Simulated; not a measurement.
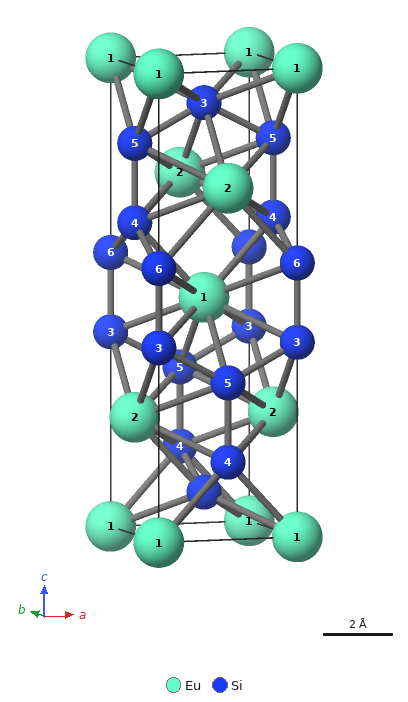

*The structure (ball-and-stick view of the cell 2 times as large as that of the calculation, set on its symmetry axes, seen slightly off an axis; atoms are numbered from 1 in the order of the input).*

Near neighbours in the crystal (not all of them lie inside the picture): Eu has 12 Si at 3.11 to 3.22 Å; Si has 6 Eu at 3.11 to 3.22 Å and 3 Si at 2.31 to 2.40 Å.

**EuSi2: single-point calculation**

- system: EuSi2 (6 atoms in the cell)
- method: DFT, PBEsol, plane waves, PAW, Ueff = 2 eV on Eu f, spin-polarised

The structure was built on a prototype by a generator; it need not be a known phase. Figures and captions count atoms from 1; the log counts them from 0 in places.

Input file
```yaml
crystal:
  lattice:
    - [-2.1265136542, 2.1265136542, 6.8435954542]
    - [2.1265136542, -2.1265136542, 6.8435954542]
    - [2.1265136542, 2.1265136542, -6.8435954542]
  atoms:
    - { symbol: Eu, position: [0.0, 0.0, 0.0], spin: 7.31 }
    - { symbol: Eu, position: [0.75, 0.25, 0.5], spin: 7.31 }
    - { symbol: Si, position: [0.41544062, 0.41544062, 0.0] }
    - { symbol: Si, position: [0.16544062, 0.66544062, 0.5] }
    - { symbol: Si, position: [0.33455938, 0.83455938, 0.5] }
    - { symbol: Si, position: [0.58455938, 0.58455938, 0.0] }
basis:
  ecutwfc: 420
kpoints:
  mp_grid: { grid: [12, 12, 12] }
hamiltonian:
  xc: pbesol
  hubbard: { sites: [{ species: Eu, l: f, u_eff: 2.0 }], double_counting: amf }
scf:
  occupations: { method: gaussian, width: 0.1 }
output:
  forces: true
  eigenvalues: true
  stress: true
magnetization:
  spin_polarized: true
```

Hardware: 4 threads of Intel Xeon @ 2.70GHz, 189 GiB of memory available, shared host.

Launched with:
```bash
dft run input.yaml --threads 4 --pin off --max-ram 10240MiB --backend cpu --events-out ev --progress --plain --runs-dir out
```

Output
```
basis.fft_grid_basis auto: the FFT boxes are laid along the combinations [[1, 0, 1], [0, 1, 1], [0, 0, 1]] of the cell's own vectors, 4.253, 4.253 and 7.475 Å long. The dense box has 30×30×50 points. Along the cell's own vectors, as sized, it would have 50×50×50, 2.78 times as many. Of the 16 symmetry operations that the crystal satisfies within crystal.symmetry.tolerance (time reversal apart; of a slab, those that keep its plane) the dense box along the cell's own vectors carries 16, and the one as laid loses 12 of those. basis.fft_grid_basis: typed keeps the cell's own vectors: state it where this run's energies or levels are differenced outside the engine with another run's, or held beside a run that keeps those vectors.
Eu: projections on atomic orbitals take those of the free atom [Kr 4d10] 4f7 5s2 5p6 5d0 6s2, of charge +0.00 (hamiltonian.pseudopotentials.projection_atoms); the dataset's partial waves leave at most 1.0e-3 of an orbital's norm unspanned inside its sphere
Si: projections on atomic orbitals take those of the free atom [Ne] 3s2 3p2, of charge +0.00 (hamiltonian.pseudopotentials.projection_atoms); the dataset's partial waves leave at most 6.1e-8 of an orbital's norm unspanned inside its sphere
Engine: dft, x86_64-unknown-linux-gnu
Pseudopotentials: kind: paw
Pseudopotential: Eu, paw, valence charge 17, recommended cutoff 420 eV (normal), Eu.paw
Pseudopotential: Si, paw, valence charge 4, recommended cutoff 420 eV (normal), Si.paw
Functional definition: PBEsol
  exchange = pbesol_x
  correlation = pbesol_c
Crystal: 6 atoms, lattice volume = 123.789 Å³
Basis set: ecut = 420 eV, 2399 PW (Γ), FFT grids on a1+a3, a2+a3, a3, exchange–correlation on 60×60×100 points (8 copies of the dense FFT grid, shifted against one another)
Bands: 39, of which v1, the nominal top of the filled ones, is band 25 counted from 1 (24 counted from 0)
Symmetry: 16 space group operations
Space group: I41/amd (ITA 141), of the structure as read, at distance tolerance 5.0e-5 Å
Magnetic group: BNS 141.551 (UNI 1211), of the structure as read, at distance tolerance 5.0e-5 Å
k-points: 163 of 1728
Non-local potential: Eu, projectors of the file, l = 0: 3, l = 1: 2, l = 2: 2, l = 3: 3
Non-local potential: Si, projectors of the file, l = 0: 2, l = 1: 2, l = 2: 2
PAW form: soft (Blöchl's): semilocal exchange-correlation on the pseudo side does not see the compensation charge
PAW frozen core: Eu, regenerated for the run's functional, and the local potential with it (the file was generated under x = pbe(κ = 0.804, μ = 0.2195149727645171), c = pbe(β = 0.06672455060314922))
PAW frozen core: Si, regenerated for the run's functional, and the local potential with it (the file was generated under x = pbe(κ = 0.804, μ = 0.2195149727645171), c = pbe(β = 0.06672455060314922))
PAW one-centre angular grid: Eu, 590 points (default); XC on 64 Gauss nodes
PAW one-centre angular grid: Si, 110 points (default); XC on 64 Gauss nodes
Initial density: superposition of atomic densities (chi_scale 0.1, normalization cell)
Starting moments: Σ|m| = 14.62 μB on 2 of 6 sites
Initial wavefunctions: pseudopotential atomic-orbital guess
Functional: x = pbesol(κ = 0.804, μ = 0.12345679012345678), c = pbesol(β = 0.046)
SCF iter   1: F=—  HF=-19814.087021 eV  |F-HF|=—  |Δ(HF+E_count)|=         —  Δρ=2.36e-1 (↑2.36e-1 ↓1.89e-1)  dr2=3.12e0  dr2_m=5.10e1  M=14.356 μB ∫|m|=14.613 μB  β_m=1.00  ethr=3.10e-3  ⟨swp⟩=7.0  Hψ=60883  notcnv=0
preconditioner: auto → Kerker (q_TF=auto, 2.346 Å⁻¹)  [metal: Δε(μ)=0.012 eV  Ē_g=9.611 eV  σ=0.100 eV  W_gap=0.07  n_scr=32 (ndim 8)  ℏωp=22.6 eV  f_vac=0.000  D(μ)=1.82/eV (n_scr^D=10)]
spin=Collinear: Kerker preconditioning applied to the charge; magnetization (m = ρ↑ − ρ↓) channel mixes plain (no charge-response kernel on spin).
SCF iter   2: F=—  HF=-19802.572802 eV  |F-HF|=—  |Δ(HF+E_count)|=    1.15e1  Δρ=1.99e-2 (↑1.04e-2 ↓1.99e-2)  dr2=7.32e-1  dr2_m=9.56e-2  M=13.540 μB ∫|m|=13.765 μB  β_m=0.30  ethr=3.10e-3  ⟨swp⟩=3.8  Hψ=35956  notcnv=0  defer=608
SCF iter   3: F=—  HF=-19810.249058 eV  |F-HF|=—  |Δ(HF+E_count)|=    7.68e0  Δρ=3.21e-2 (↑3.21e-2 ↓1.06e-2)  dr2=8.27e-1  dr2_m=4.22e-1  M=13.877 μB ∫|m|=14.129 μB  β_m=1.00  ethr=1.46e-3  ⟨swp⟩=2.4  Hψ=24023  notcnv=0  defer=624
SCF iter   4: F=—  HF=-19814.072829 eV  |F-HF|=—  |Δ(HF+E_count)|=    3.82e0  Δρ=9.96e-2 (↑9.96e-2 ↓6.53e-3)  dr2=1.19e1  dr2_m=2.88e0  M=12.322 μB ∫|m|=12.517 μB  β_m=0.30  ethr=1.46e-3  ⟨swp⟩=4.2  Hψ=38644  notcnv=0  defer=745
SCF iter   5: F=—  HF=-19816.261102 eV  |F-HF|=—  |Δ(HF+E_count)|=    2.19e0  Δρ=7.48e-3 (↑5.63e-3 ↓7.48e-3)  dr2=9.33e-3  dr2_m=4.75e-2  M=13.611 μB ∫|m|=13.794 μB  β_m=1.00  ethr=1.46e-3  ⟨swp⟩=3.7  Hψ=30544  notcnv=0  defer=633
SCF iter   6: F=—  HF=-19817.169869 eV  |F-HF|=—  |Δ(HF+E_count)|=   9.09e-1  Δρ=1.29e-3 (↑6.63e-4 ↓1.29e-3)  dr2=2.45e-3  dr2_m=3.14e-4  M=13.640 μB ∫|m|=13.823 μB  β_m=1.00  ethr=1.87e-5  ⟨swp⟩=2.4  Hψ=25394  notcnv=0  defer=580
SCF iter   7: F=—  HF=-19817.947983 eV  |F-HF|=—  |Δ(HF+E_count)|=   7.78e-1  Δρ=6.84e-3 (↑6.84e-3 ↓6.81e-4)  dr2=6.00e-2  dr2_m=1.32e-2  M=13.585 μB ∫|m|=13.757 μB  β_m=0.30  ethr=4.91e-6  ⟨swp⟩=2.7  Hψ=29372  notcnv=0  defer=577
Mixer restart at iter 7: flushing history
spin-set hold released at iteration 7 (site moments contracting): the magnetisation degrees of freedom join the quasi-Newton model from the next iteration; the mixer history was flushed
SCF iter   8: F=—  HF=-19818.305073 eV  |F-HF|=—  |Δ(HF+E_count)|=   3.57e-1  Δρ=8.46e-3 (↑8.46e-3 ↓1.08e-3)  dr2=9.24e-2  dr2_m=1.81e-2  M=13.729 μB ∫|m|=13.917 μB  β_m=0.65  ethr=4.91e-6  ⟨swp⟩=3.6  Hψ=30240  notcnv=0  defer=578
SCF iter   9: F=—  HF=-19818.615231 eV  |F-HF|=—  |Δ(HF+E_count)|=   3.10e-1  Δρ=1.96e-2 (↑1.96e-2 ↓1.42e-3)  dr2=4.18e-1  dr2_m=1.20e-1  M=13.483 μB ∫|m|=13.630 μB  β_m=0.58  ethr=4.91e-6  ⟨swp⟩=4.3  Hψ=38662  notcnv=0  defer=660
SCF iter  10: F=—  HF=-19818.632874 eV  |F-HF|=—  |Δ(HF+E_count)|=   1.76e-2  Δρ=1.74e-3 (↑1.74e-3 ↓6.80e-4)  dr2=1.56e-3  dr2_m=1.61e-3  M=13.641 μB ∫|m|=13.814 μB  β_m=0.77  ethr=4.91e-6  ⟨swp⟩=3.5  Hψ=30356  notcnv=0  defer=681
SCF iter  11: F=—  HF=-19818.633161 eV  |F-HF|=—  |Δ(HF+E_count)|=   2.87e-4  Δρ=7.73e-4 (↑7.73e-4 ↓1.26e-4)  dr2=5.39e-4  dr2_m=2.21e-4  M=13.645 μB ∫|m|=13.820 μB  β_m=0.88  ethr=3.12e-6  ⟨swp⟩=1.5  Hψ=15129  notcnv=0  defer=668
SCF iter  12: F=—  HF=-19818.633133 eV  |F-HF|=—  |Δ(HF+E_count)|=   2.85e-5  Δρ=2.20e-4 (↑2.20e-4 ↓1.32e-5)  dr2=6.12e-5  dr2_m=1.34e-5  M=13.649 μB ∫|m|=13.825 μB  β_m=0.82  ethr=1.08e-6  ⟨swp⟩=1.0  Hψ=12055  notcnv=0  defer=668
SCF iter  13: F=—  HF=-19818.633127 eV  |F-HF|=—  |Δ(HF+E_count)|=   6.05e-6  Δρ=5.19e-6 (↑5.19e-6 ↓4.38e-6)  dr2=1.11e-7  dr2_m=6.34e-9  M=13.651 μB ∫|m|=13.828 μB  β_m=0.91  ethr=1.22e-7  ⟨swp⟩=1.4  Hψ=13500  notcnv=0  defer=674
SCF iter  14: F=—  HF=-19818.633127 eV  |F-HF|=—  |Δ(HF+E_count)|=   1.64e-7  Δρ=1.60e-5 (↑1.60e-5 ↓2.02e-6)  dr2=4.09e-7  dr2_m=6.27e-8  M=13.652 μB ∫|m|=13.828 μB  β_m=0.91  ethr=2.00e-10  ⟨swp⟩=15.1  Hψ=73590  notcnv=0
SCF iter  15: F=-19818.633127 eV  HF=-19818.633127 eV  |F-HF|=1.71e-10  |Δ(HF+E_count)|=   3.50e-8  Δρ=6.05e-7 (↑4.63e-7 ↓6.05e-7)  dr2=1.58e-9  dr2_m=7.40e-11  M=13.652 μB ∫|m|=13.828 μB  ethr=2.00e-10  ⟨swp⟩=2.8  Hψ=41020  notcnv=0
SCF 1 converged in 15 iterations: F = -19818.633127 eV  dr2 = 1.58e-9
  greatest PAW one-centre occupation: 1.000 electrons in one spin orbital (limit 2), on the Eu atom at site 1 (counted from 0), in its partial waves of l = 0
```

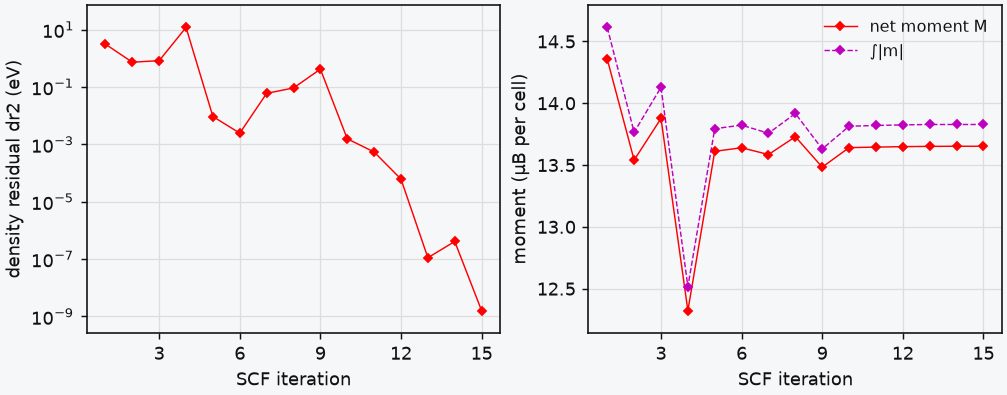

*Convergence of the self-consistent field: density residual dr2 and magnetic moment against the SCF iteration.*

The residual falls unevenly and jumps up by a factor of two or more 4 times on the way down. The net moment goes from 14.4 to 13.7 μB per cell.

```
SCF converged after 15 iterations
Magnetization: 13.6515 μB (31.8258 up, 18.1742 down)
Absolute magnetization: 13.8290 μB (∫|ρ↑−ρ↓|, with the PAW one-centre terms)
Spin contamination: 0.1477 ħ² per cell (⟨S²⟩ above its minimum at these occupations)
Per-site moments (μB) at R_I (Å): [(6.6361613893100495, 1.2813850400196174), (6.636161389310048, 1.2813850400196174), (-0.015052306912134678, 0.9548388111536514), (-0.015052306912134042, 0.9548388111536512), (-0.01505230691213471, 0.9548388111536512), (-0.015052306912134616, 0.9548388111536514)]
Free energy (F): -19818.633127 eV
Harris-Foulkes:  -19818.633127 eV  (|F-HF|=1.71e-10)
Internal energy: -19818.619458 eV  (E = F + TS)
E sigma→0 (E₀):  -19818.626292 eV
Entropy (-TS):   -0.013669 eV (-2.278 meV/atom)
Fermi energy:    10.928464 eV
--- Per-component energies (eV) ---
  E_band       = 60.215509
  E_kinetic    = 880.262734
  E_local      = -4209.627531  (includes V_loc(G=0)·N_el)
  E_nonlocal   = 1028.752259
  E_hartree    = 1701.521366
  E_xc         = -579.654126
  E_vxc        = -603.831764  (∫ρ·V_xc dr)
  E_hubbard    = -0.004301  (on-site DFT+U / exact-exchange correction)
  E_vhub       = -0.008601  (the Hubbard potential's part of the band-sum identity)
  E_paw        = -14556.606245  (= ΣΔE_a)
  E_vpaw       = -438.373820  (= ΣTr[D̂ρ^β])
  E_aug_tail   = 0.000024  (compensation charges beyond the density's cutoff)
  E_ewald      = -4084.563543
  E_core_change = 1.299905  (= ΣΔE_core)
  E_smearing   = -0.013669  (= −TS)
  E_closure    = 0.000000  (closes the sum)
  Σ components = -19818.633127   (vs F -19818.633127, Δ=0.00e0)
DFT+U double counting: amf (around mean field; hamiltonian.hubbard.double_counting)
--- Forces (eV/Å), atoms counted from 1 ---
  atom   1  Eu     0.00000000    -0.00000000     0.00000000
  atom   2  Eu     0.00000000    -0.00000000     0.00000000
  atom   3  Si    -0.00000000     0.00000000    -0.02099903
  atom   4  Si     0.00000000     0.00000000    -0.02099903
  atom   5  Si     0.00000000     0.00000000     0.02099903
  atom   6  Si     0.00000000    -0.00000000     0.02099903
  max |Σ_I F_I| component: 6.94e-18 eV/Å
--- Stress (GPa, compression-positive) ---
       -3.063610       0.000000       0.000000
        0.000000      -3.063610      -0.000000
       -0.000000      -0.000000      -2.786439
  P = ⅓ Tr σ = -2.9712 GPa (-29.712 kbar)
--- Band table (eV; the first three rows and the last of 326) ---
  k-point 0 ↑: bands = ["-30.1685", "-30.1532", "-9.0848", "-8.9015", "-8.9015", "-8.8878", "-8.8878", "-8.7758", "-0.6170", "1.9841", "2.7040", "7.3884", "7.3884", "8.4662", "8.5512", "8.6829", "8.6829", "9.6815", "10.2802", "10.3863", "10.4140", "10.4721", "10.4721", "10.4870", "10.4907", "10.4907", "10.5835", "10.6000", "10.6000", "10.6701", "10.6701", "10.6874", "11.1017", "11.9632", "12.4702", "12.7722", "13.5177", "13.5177", "13.5756"]
  k-point 1 ↑: bands = ["-30.1677", "-30.1530", "-9.0763", "-8.9126", "-8.9103", "-8.9017", "-8.8955", "-8.7757", "-0.5043", "2.0090", "2.7565", "6.9215", "6.9430", "8.1969", "8.6036", "8.6720", "9.1494", "9.9820", "10.2846", "10.3999", "10.4119", "10.4300", "10.4629", "10.4945", "10.5099", "10.5136", "10.5849", "10.5875", "10.6084", "10.6408", "10.6657", "10.9174", "11.3078", "11.8209", "12.1634", "12.3109", "13.3102", "13.4063", "13.5451"]
  k-point 2 ↑: bands = ["-30.1655", "-30.1524", "-9.0544", "-8.9410", "-8.9364", "-8.9327", "-8.9148", "-8.7780", "-0.1970", "2.0976", "2.8154", "6.2391", "6.2935", "7.5606", "8.4805", "8.6387", "10.0325", "10.0811", "10.3009", "10.3395", "10.3913", "10.4447", "10.4766", "10.5036", "10.5223", "10.5431", "10.5631", "10.5847", "10.5932", "10.7058", "10.9015", "11.1224", "11.4106", "11.6678", "11.7091", "12.2344", "12.3283", "13.7375", "14.2434"]
  k-point 162 ↓: bands = ["-27.1912", "-27.1912", "-6.7641", "-6.7641", "-6.7423", "-6.7423", "-6.6470", "-6.6470", "0.3028", "0.3028", "5.5110", "5.5110", "7.5370", "7.5370", "8.9627", "8.9627", "9.1980", "9.1980", "11.8006", "11.8006", "12.8184", "12.8184", "13.8424", "13.8424", "13.9058", "13.9058", "14.8539", "14.8539", "15.1255", "15.1255", "15.1960", "15.1960", "15.2404", "15.2404", "15.2641", "15.2641", "15.4955", "15.4955", "15.5060"]
Occupation matrices written to [file]
```

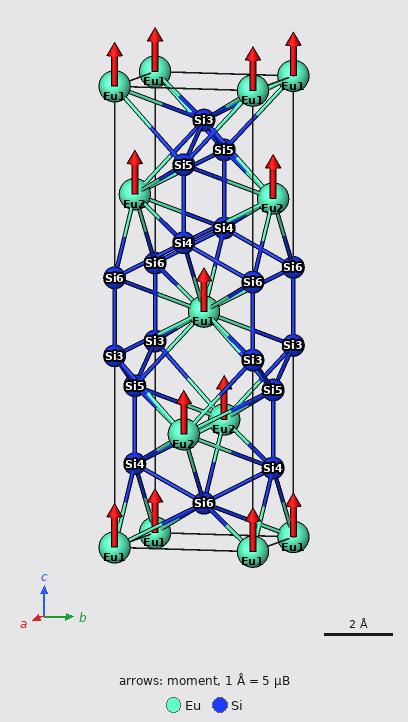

*Magnetic moments of the sites as red arrows (ball-and-stick view of the cell 2 times as large as that of the calculation, set on its symmetry axes, seen slightly off an axis; atoms are numbered from 1 in the order of the input); small moments hardly show. The run is collinear, so the axis drawn is arbitrary.*

Site moments: Eu1, Eu2 (6.64 μB). They are counted near the atoms and needn't add up to the moment of the cell.

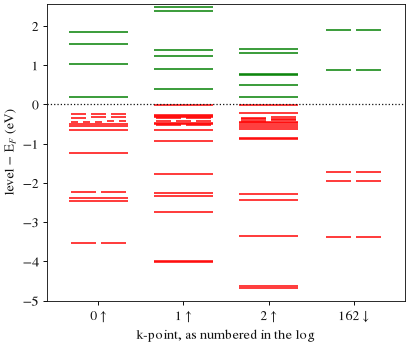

*Kohn–Sham levels near the Fermi level (dotted) at the few k-points that the log prints; levels within 0.02 eV of each other stand side by side.*

The system is metallic on the full mesh.

Key numbers

- outcome: converged
- space group (tolerance 0.01 Å): I4₁/amd (141)
- electrons treated: 50
- free energy: −19818.6331 eV
- Fermi energy: 10.928 eV
- gap on the k-point mesh: none (metallic)
- net moment of the cell: 13.65 μB
- integrated absolute moment: 13.83 μB
- pressure: −2.97 GPa
- largest force (length of the vector): 0.021 eV/Å
- wall time: 54 s (CPU time 3.2 min)
- peak memory: 1.8 GiB

Settings chosen away from the usual ones: hamiltonian.hubbard set to {"sites": [{"species": "Eu", "l": "f", "u_eff": 2.0}], "double_counting": "amf"}; hamiltonian.xc set to pbesol (from pbe). DFT+U on an f shell has many self-consistent states, and spin–orbit coupling is left out here.
